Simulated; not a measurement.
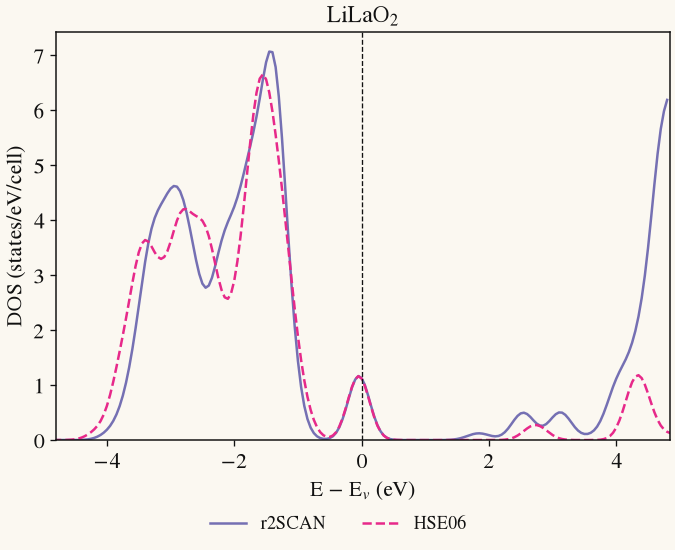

Total densities of states of LiLaO2, space group P4/mmm (No. 123), 4 atoms in the cell, by two methods on the same cell. The curves are built from the levels of the k mesh with Gaussians 0.4 eV wide, which also blur the band edges. Each is counted from its own valence-band top.

Q: What changes from one method to the other?

A: r2SCAN gives a gap of 1.76 eV and HSE06 gives a gap of 2.64 eV.

Settings. r2SCAN: DFT, r2SCAN, plane waves, PAW, no spin polarisation, 6×6×4 k mesh, 500 eV cutoff. HSE06: DFT, HSE06, plane waves, PAW, no spin polarisation, 4×4×4 k mesh, 420 eV cutoff.

Wall time of the runs with 4 atoms in the input: r2SCAN single point, 1.9 s; HSE06 single point, 10 s. They ran on 4 threads (processor not recorded). Each time covers all that its run computed. The program was a development build.
